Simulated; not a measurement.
Cd₁₆Te₁₅Se

Input

```
crystal:
  lattice:
    - [-6.3931589, 6.3931589, -6.3931589]
    - [6.3931589, 6.3931589, 6.3931589]
    - [6.3931589, -6.3931589, -6.3931589]
  atoms:
    - { symbol: Cd, position: [0.25, 0.0, 0.75] }
    - { symbol: Cd, position: [0.0, 0.25, 0.75] }
    - { symbol: Cd, position: [0.5, 0.0, 0.5] }
    - { symbol: Cd, position: [0.75, 0.5, 0.75] }
    - { symbol: Cd, position: [0.25, 0.25, 0.5] }
    - { symbol: Cd, position: [0.5, 0.75, 0.75] }
    - { symbol: Cd, position: [0.0, 0.5, 0.5] }
    - { symbol: Cd, position: [0.75, 0.0, 0.25] }
    - { symbol: Cd, position: [0.5, 0.25, 0.25] }
    - { symbol: Cd, position: [0.75, 0.75, 0.5] }
    - { symbol: Cd, position: [0.0, 0.0, 0.0] }
    - { symbol: Cd, position: [0.25, 0.5, 0.25] }
    - { symbol: Cd, position: [0.0, 0.75, 0.25] }
    - { symbol: Cd, position: [0.75, 0.25, 0.0] }
    - { symbol: Cd, position: [0.5, 0.5, 0.0] }
    - { symbol: Cd, position: [0.25, 0.75, 0.0] }
    - { symbol: Se, position: [0.25, 0.25, 0.75] }
    - { symbol: Te, position: [0.0, 0.5, 0.75] }
    - { symbol: Te, position: [0.5, 0.25, 0.5] }
    - { symbol: Te, position: [0.75, 0.75, 0.75] }
    - { symbol: Te, position: [0.25, 0.5, 0.5] }
    - { symbol: Te, position: [0.5, 0.0, 0.75] }
    - { symbol: Te, position: [0.0, 0.75, 0.5] }
    - { symbol: Te, position: [0.75, 0.25, 0.25] }
    - { symbol: Te, position: [0.5, 0.5, 0.25] }
    - { symbol: Te, position: [0.75, 0.0, 0.5] }
    - { symbol: Te, position: [0.0, 0.25, 0.0] }
    - { symbol: Te, position: [0.25, 0.75, 0.25] }
    - { symbol: Te, position: [0.0, 0.0, 0.25] }
    - { symbol: Te, position: [0.75, 0.5, 0.0] }
    - { symbol: Te, position: [0.5, 0.75, 0.0] }
    - { symbol: Te, position: [0.25, 0.0, 0.0] }
basis:
  ecutwfc: 420
kpoints:
  mp_grid: { grid: [4, 4, 4] }
hamiltonian:
  xc: pbesol
scf:
  occupations: { method: gaussian, width: 0.02 }
output:
  forces: true
  stress: true
  eigenvalues: true
  write_density: true
  write_potential: true
  elf: true
  volumetric_format: npy
relax:
  adjacent_minimum: "off"
  f_tol: 0.005
  max_steps: 80
  cell: { stress_tol: 0.05 }
```

Run with:

```sh
dft run input.yaml --threads 8 --pin off --max-ram 22528MiB --backend cpu --events-out ev --progress --plain --runs-dir out
```

Below, planes, directions and counts refer to the conventional cell (a = 12.93 Å, b = 12.93 Å, c = 12.93 Å, α = 90.00°, β = 90.00°, γ = 90.00°).

The fields are those of the relaxed geometry.

Space group I-43m; a generated structure, not necessarily the stable one.

Computed with DFT PBEsol, scalar-relativistic, plane waves, PAW.

Predict the valence pseudo-density and electron localisation function between the atoms.

Cd–Se (2.66 Å): ρ at the midpoint is about 0.37 e/Å³; the ELF is about 0.40 at the midpoint.
Cd–Te (2.82 Å): ρ is about 0.35 e/Å³ halfway; the ELF is about 0.50 at the midpoint.

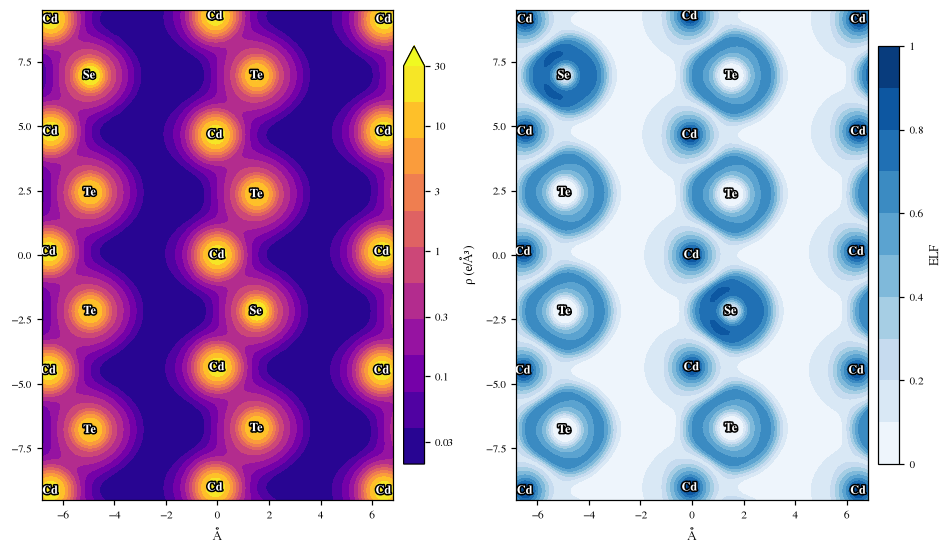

Computed valence pseudo-density and electron localisation function on the (011) plane of the conventional cell, in this order. 

The density is the valence pseudo-density of a PAW calculation; it isn't the true density close to the nuclei.

Run time: a run of the PBEsol cell relaxation behind this (32 atoms in its input) needed 7.6 min (wall time) on 8 threads of Arm Neoverse V1, with a peak memory of 10 GiB. The host was shared, and the program was a development build.
